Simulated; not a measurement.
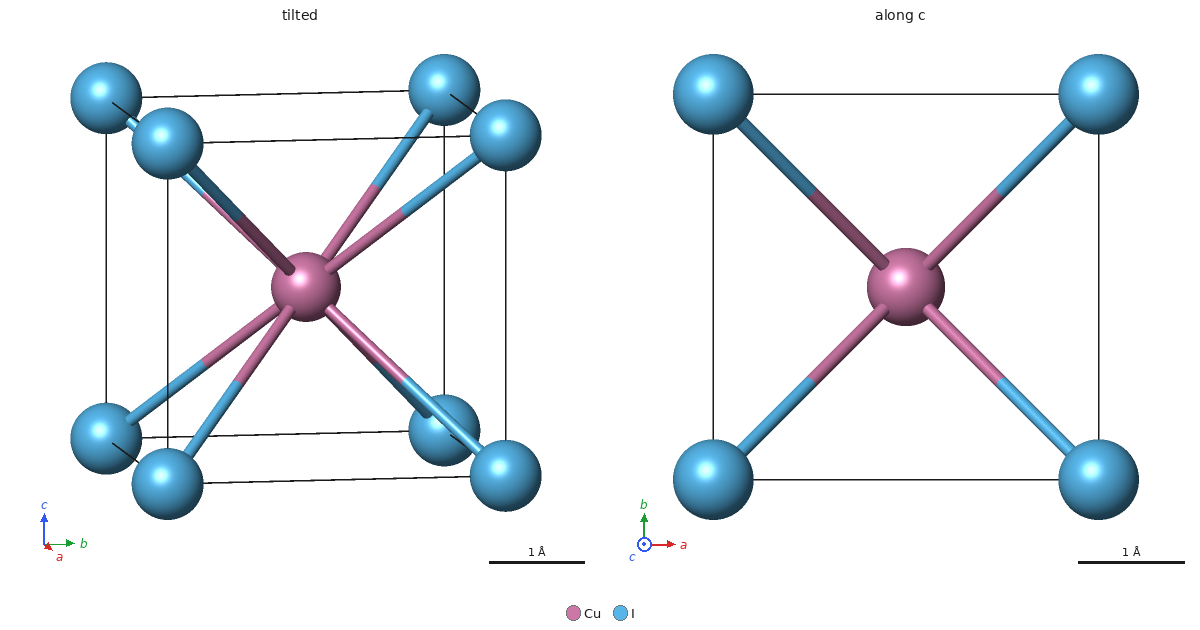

Shown here is a ball-and-stick view of the crystal, taken slightly off an axis and along the c axis. The frame is the conventional unit cell; atoms at its boundary are shown with their periodic copies. Cell: a = 3.65 Å, b = 3.65 Å, c = 3.65 Å, α = 90.00°, β = 90.00°, γ = 90.00°.

It goes back to a structure type filled with these elements by a generator (whether the compound takes this form wasn't checked). Earlier steps of the study may have refined or changed the cell and positions. It was run through an electronic-structure code as a DFT input.

Q: State composition, symmetry and coordination.

A: The compound is CuI. It belongs to space group Pm-3m (No. 221) and has a primitive cubic lattice. The arrangement is known as caesium chloride (CsCl, B2) type. The cell holds 2 atoms (1 Cu, 1 I), Z = 1. Around each Cu lie eight I in a cubic arrangement at about 3.2 Å. Each I atom has eight Cu in a cubic arrangement at about 3.2 Å around it. The bonds build a three-dimensional framework.

Computational set-up: unnamed code, DFT PBE, scalar-relativistic, plane waves, PAW, plane-wave cutoff 420 eV, k-points about 0.11 Å⁻¹ apart, Gaussian smearing of 0.1 eV, no spin polarisation.

Q: What does the calculation say: metal or gapped?

A: No gap: in this calculation bands cross the Fermi level.

Q: List the Bader charges.

A: Cu +0.45 e; I -0.45 e.

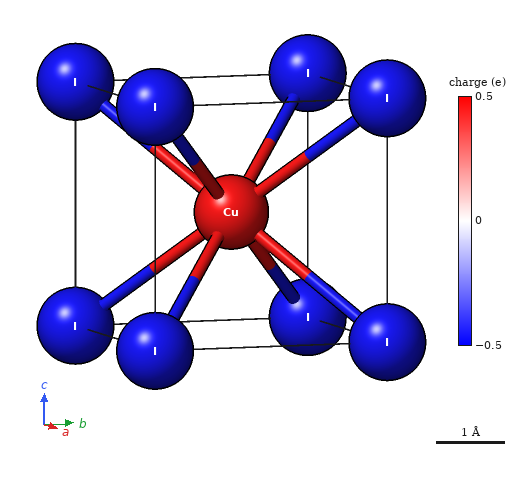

The atoms coloured by those charges. The run's cell of 2 atoms is drawn, so axes and origin can differ from the first picture.

Q: Are forces and stress small enough to call this relaxed?

A: Yes. All forces vanish to within 0.01 eV/Å. The pressure is 0.0 GPa, close to zero.

The PBE single point behind this (2 atoms in its input) needed 48 s (wall time) on one thread of Intel Xeon Platinum 8375C (Ice Lake), with a peak memory of 0.84 GiB. The command was `dft run input.yaml --threads 1 --pin off --max-ram 2048MiB --backend cpu --events-out ev --progress --plain --runs-dir out`. The host was shared, so the time is rough. The program was a development build.
